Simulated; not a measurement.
# C: a changed input and its effect

System: C (P4mm, 3 atoms in the cell).
Method of the first run: DFT PBE, scalar-relativistic, plane waves, PAW, spin-polarised.

The structure was made by a generator, so it may or may not be a known phase. Text and figures count atoms from 1; the logs count them from 0 in places.

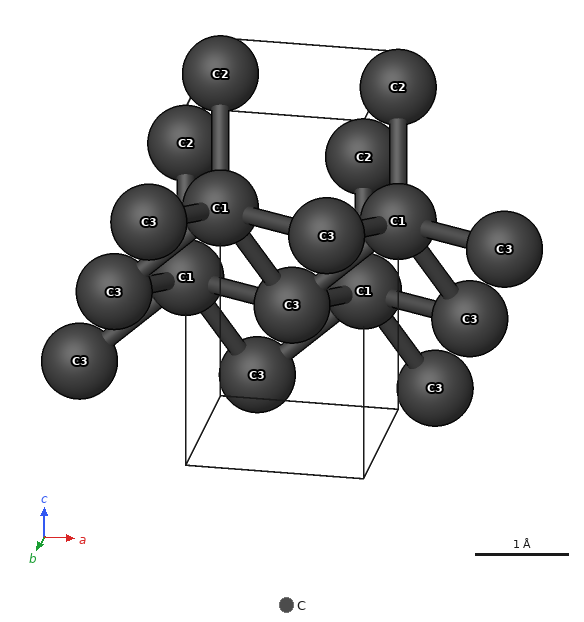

Figure 1. The structure (ball-and-stick view of the cell of the calculation, seen at an oblique angle; bonded neighbours outside the cell are drawn too; atoms are numbered from 1 in the order of the input). An atom can appear more than once, as a periodic image. Near neighbours in the periodic cell (some may lie outside the picture): C has 5 C at 1.53 to 1.57 Å; C has 1 C at 1.57 Å; C has 4 C at 1.53 Å.

## Input file, the first run
```yaml
crystal:
  lattice:
    - [1.95715034, 0.0, 0.0]
    - [0.0, 1.95715034, 0.0]
    - [0.0, 0.0, 4.19982515]
  atoms:
    - { symbol: C, position: [0.0, 0.0, 0.52492722], spin: 1.0 }
    - { symbol: C, position: [0.0, 0.0, 0.89988269], spin: 1.0 }
    - { symbol: C, position: [0.5, 0.5, 0.36921625], spin: 1.0 }
basis:
  ecutwfc: 420
kpoints:
  mp_grid: { grid: [8, 8, 4] }
hamiltonian:
  xc: pbe
scf:
  occupations: { method: gaussian, width: 0.1 }
  lower_state_search: "off"
output:
  forces: true
  stress: true
  eigenvalues: true
  populations: true
magnetization:
  spin_polarized: true
```

Launched with:
```bash
dft run input.yaml --threads 1 --pin off --max-ram 2560MiB --backend cpu --events-out ev --progress --plain --runs-dir out
```

Hardware: 1 thread of Intel Xeon @ 2.50GHz (Skylake/Cascade Lake), 189 GiB of memory available, shared host.

## Output, shortened to warnings, some set-up lines, iterations and results (the first run)
```
WARN: the starting moments were not kept: the SCF closed with an absolute magnetisation of 1.9e-6 μB, where they sum to 3 μB in size (3 sites). That is at most 0.1 of that sum. Measured as dr2_m measures the in/out step, that magnetisation stands 1.8e-12 eV from none, at or under the dr2_threshold of 1.0e-7 eV: it is no larger than a step whose dr2_m would equal this threshold. The system may …
Basis set: ecut = 420 eV, 323 PW (Γ), exchange–correlation on 30×30×60 points (8 copies of the dense FFT grid, shifted against one another)
Symmetry: 8 space group operations
k-points: 45 of 256 (time reversal used)
Initial density: superposition of atomic densities (chi_scale 0.1, normalization cell)
[...]
SCF iter   1: F=—  HF=-740.462213 eV  |F-HF|=—  |Δ(HF+E_count)|=         —  Δρ=1.01e-1 (↑8.23e-2 ↓1.01e-1)  dr2=2.62e0  dr2_m=8.22e-1  M=0.877 μB ∫|m|=0.877 μB  β_m=0.30  …
SCF iter   2: F=—  HF=-740.597937 eV  |F-HF|=—  |Δ(HF+E_count)|=   1.36e-1  Δρ=7.73e-2 (↑6.06e-2 ↓7.73e-2)  dr2=9.73e-1  dr2_m=5.16e-1  M=0.677 μB ∫|m|=0.677 μB  β_m=0.30  …
SCF iter   3: F=—  HF=-740.678497 eV  |F-HF|=—  |Δ(HF+E_count)|=   8.06e-2  Δρ=4.90e-2 (↑4.34e-2 ↓4.90e-2)  dr2=6.50e-2  dr2_m=2.97e-1  M=0.562 μB ∫|m|=0.562 μB  β_m=0.30  …
SCF iter   4: F=—  HF=-740.791785 eV  |F-HF|=—  |Δ(HF+E_count)|=   1.13e-1  Δρ=3.57e-2 (↑3.51e-2 ↓3.57e-2)  dr2=8.33e-3  dr2_m=1.82e-1  M=0.460 μB ∫|m|=0.460 μB  β_m=0.30  …
SCF iter   5: F=—  HF=-740.868663 eV  |F-HF|=—  |Δ(HF+E_count)|=   7.69e-2  Δρ=2.89e-2 (↑2.88e-2 ↓2.89e-2)  dr2=3.39e-3  dr2_m=1.22e-1  M=0.356 μB ∫|m|=0.356 μB  β_m=0.30  …
[... 11 lines ...]
SCF iter  17: F=-741.006435 eV  HF=-741.006435 eV  |F-HF|=4.61e-8  |Δ(HF+E_count)|=   6.41e-7  Δρ=2.12e-5 (↑2.12e-5 ↓1.44e-5)  dr2=8.93e-8  dr2_m=2.46e-8  M=-0.000 μB …
SCF iter  18: F=-741.006435 eV  HF=-741.006435 eV  |F-HF|=1.09e-8  |Δ(HF+E_count)|=   1.01e-8  Δρ=5.82e-6 (↑5.31e-6 ↓5.82e-6)  dr2=1.52e-8  dr2_m=2.15e-9  M=-0.000 μB …
SCF iter  19: F=-741.006435 eV  HF=-741.006435 eV  |F-HF|=1.11e-10  |Δ(HF+E_count)|=   2.13e-9  Δρ=1.29e-6 (↑9.89e-7 ↓1.29e-6)  dr2=8.58e-11  dr2_m=1.84e-10  M=0.000 μB …
SCF iter  20: F=-741.006435 eV  HF=-741.006435 eV  |F-HF|=3.04e-10  |Δ(HF+E_count)|=  2.95e-10  Δρ=7.17e-7 (↑7.17e-7 ↓5.09e-7)  dr2=3.53e-10  dr2_m=4.43e-12  M=0.000 μB …
SCF 1 converged in 20 iterations: F = -741.006435 eV  dr2 = 3.53e-10
SCF converged after 20 iterations
Magnetization: 0.0000 μB (6.0000 up, 6.0000 down)
Absolute magnetization: 0.0000 μB (∫|ρ↑−ρ↓|, with the PAW one-centre terms)
Spin contamination: 0.0000 ħ² per cell (⟨S²⟩ above its minimum at these occupations)
Per-site moments (μB) at R_I (Å): [(-2.969421895349345e-7, 0.6313919768192952), (4.053306366462119e-7, 0.649583307877379), (4.543836966144836e-7, 0.6313919768192952)]
Free energy (F): -741.006435 eV
Harris-Foulkes:  -741.006435 eV  (|F-HF|=3.04e-10)
Internal energy: -741.002737 eV  (E = F + TS)
E sigma→0 (E₀):  -741.004586 eV
Entropy (-TS):   -0.003698 eV (-1.233 meV/atom)
Fermi energy:    14.873339 eV
--- Per-component energies (eV) ---
  E_band       = 67.200883
  E_kinetic    = 278.116143
  E_local      = -200.909086  (includes V_loc(G=0)·N_el)
  E_nonlocal   = 84.502297
  E_hartree    = 53.226524
  E_xc         = -147.184858
  E_vxc        = -182.856806  (∫ρ·V_xc dr)
  E_paw        = -296.234807  (= ΣΔE_a)
  E_vpaw       = -18.104579  (= ΣTr[D̂ρ^β])
  E_aug_tail   = 0.000018  (compensation charges beyond the density's cutoff)
  E_ewald      = -512.518968
  E_smearing   = -0.003698  (= −TS)
  E_closure    = -0.000000  (closes the sum)
  Σ components = -741.006435   (vs F -741.006435, Δ=0.00e0)
--- Forces (eV/Å), atoms counted from 1 ---
  atom   1  C     -0.00000000     0.00000000     1.47556247
  atom   2  C     -0.00000000     0.00000000    -2.64110586
  atom   3  C      0.00000000     0.00000000     1.16555444
  max |Σ_I F_I| component: 1.10e-5 eV/Å
--- Stress (GPa, compression-positive) ---
      118.320388       0.000000       0.000000
        0.000000     118.320388       0.000000
        0.000000       0.000000      50.847168
  P = ⅓ Tr σ = 95.8293 GPa (958.293 kbar)
--- Löwdin populations: 3 sites ---
  site symbol       q [e]    m [muB]
     0      C      3.8825    -0.0000
     1      C      4.0730     0.0000
     2      C      3.9523     0.0000
  spilling = 0.007685 (of n_electrons = 12.000000)
```

The input of the second run differs as follows (lines with − go, lines with + come):
```diff
-    - { symbol: C, position: [0.0, 0.0, 0.52492722], spin: 1.0 }
-    - { symbol: C, position: [0.0, 0.0, 0.89988269], spin: 1.0 }
-    - { symbol: C, position: [0.5, 0.5, 0.36921625], spin: 1.0 }
+    - { symbol: C, position: [0.0, 0.0, 0.52492722] }
+    - { symbol: C, position: [0.0, 0.0, 0.89988269] }
+    - { symbol: C, position: [0.5, 0.5, 0.36921625] }
-  populations: true
-magnetization:
-  spin_polarized: true
```

What does this change do to the results?

The energy is the same within 0.01 meV per atom. The SCF takes 7 iterations against 20. The two runs start from different initial densities, which also moves the count.

## Output, shortened to warnings, some set-up lines, iterations and results (the second run)
```
Basis set: ecut = 420 eV, 323 PW (Γ), exchange–correlation on 30×30×60 points (8 copies of the dense FFT grid, shifted against one another)
Symmetry: 8 space group operations
k-points: 45 of 256 (time reversal used)
Initial density: superposition of atomic densities (neutral atoms: chi_scale 0, normalization atom), corrected by the library's trained network
[...]
SCF iter   1: F=—  HF=-741.064416 eV  |F-HF|=—  |Δ(HF+E_count)|=         —  Δρ=2.92e-2  dr2=2.49e-1  ethr=1.77e-3  ⟨swp⟩=5.4  Hψ=2830  notcnv=0
SCF iter   2: F=—  HF=-741.010773 eV  |F-HF|=—  |Δ(HF+E_count)|=   5.36e-2  Δρ=9.64e-3  dr2=2.39e-2  ethr=1.77e-3  ⟨swp⟩=1.8  Hψ=888  notcnv=0  defer=7
SCF iter   3: F=—  HF=-741.006418 eV  |F-HF|=—  |Δ(HF+E_count)|=   4.36e-3  Δρ=1.99e-3  dr2=3.12e-4  ethr=1.99e-4  ⟨swp⟩=2.3  Hψ=611  notcnv=0  defer=8
SCF iter   4: F=—  HF=-741.006435 eV  |F-HF|=—  |Δ(HF+E_count)|=   1.69e-5  Δρ=7.59e-4  dr2=9.77e-5  ethr=2.60e-6  ⟨swp⟩=2.4  Hψ=697  notcnv=0  defer=8
SCF iter   5: F=—  HF=-741.006434 eV  |F-HF|=—  |Δ(HF+E_count)|=   1.21e-7  Δρ=2.70e-4  dr2=8.92e-6  ethr=8.14e-7  ⟨swp⟩=2.1  Hψ=593  notcnv=0  defer=8
SCF iter   6: F=—  HF=-741.006435 eV  |F-HF|=—  |Δ(HF+E_count)|=   3.26e-7  Δρ=6.82e-5  dr2=6.44e-7  ethr=7.43e-8  ⟨swp⟩=2.2  Hψ=635  notcnv=0  defer=8
SCF iter   7: F=-741.006435 eV  HF=-741.006435 eV  |F-HF|=2.02e-8  |Δ(HF+E_count)|=   1.30e-7  Δρ=1.27e-5  dr2=3.13e-8  ethr=8.33e-10  ⟨swp⟩=6.5  Hψ=2263  notcnv=0
SCF 1 converged in 7 iterations: F = -741.006435 eV  dr2 = 3.13e-8
SCF converged after 7 iterations
Free energy (F): -741.006435 eV
Harris-Foulkes:  -741.006435 eV  (|F-HF|=2.02e-8)
Internal energy: -741.002739 eV  (E = F + TS)
E sigma→0 (E₀):  -741.004587 eV
Entropy (-TS):   -0.003696 eV (-1.232 meV/atom)
Fermi energy:    14.873316 eV
--- Per-component energies (eV) ---
  E_band       = 67.200692
  E_kinetic    = 278.116373
  E_local      = -200.910491  (includes V_loc(G=0)·N_el)
  E_nonlocal   = 84.502380
  E_hartree    = 53.227694
  E_xc         = -147.184924
  E_vxc        = -182.856890  (∫ρ·V_xc dr)
  E_paw        = -296.234821  (= ΣΔE_a)
  E_vpaw       = -18.104620  (= ΣTr[D̂ρ^β])
  E_aug_tail   = 0.000018  (compensation charges beyond the density's cutoff)
  E_ewald      = -512.518968
  E_smearing   = -0.003696  (= −TS)
  E_closure    = 0.000000  (closes the sum)
  Σ components = -741.006435   (vs F -741.006435, Δ=0.00e0)
--- Forces (eV/Å), atoms counted from 1 ---
  atom   1  C     -0.00000000     0.00000000     1.47537766
  atom   2  C      0.00000000     0.00000000    -2.64108459
  atom   3  C      0.00000000     0.00000000     1.16571110
  max |Σ_I F_I| component: 4.17e-6 eV/Å
--- Stress (GPa, compression-positive) ---
      118.319208       0.000000       0.000000
        0.000000     118.319208       0.000000
        0.000000       0.000000      50.845989
  P = ⅓ Tr σ = 95.8281 GPa (958.281 kbar)
```

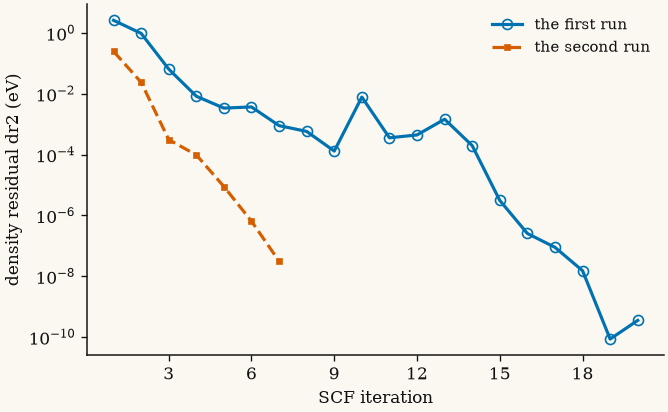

Figure 2. Convergence of the two runs: density residual dr2 against the SCF iteration. The first run takes 20 iterations in all, and the second run takes 7.

## The two runs side by side

| quantity | the first run | the second run |
| --- | --- | --- |
| outcome | converged | converged |
| free energy per atom (eV) | −247.0021 | −247.0021 |
| energy per atom, smearing taken to zero (eV) | −247.0015 | −247.0015 |
| gap on the mesh (eV) | 0.00 | 0.00 |
| net moment of the cell (μB) | 0.00 | – |
| absolute moment of the cell (μB) | 0.00 | – |
| pressure (GPa) | 95.83 | 95.83 |
| largest force (eV/Å) | 2.641 | 2.641 |
| SCF iterations | 20 | 7 |
| irreducible k-points | 45 | 45 |
| plane waves at Γ | 323 | 323 |
| wall time (shared host) | 7.6 s | 1.8 s |

For the first run: Warnings: starting moments were lost or changed.
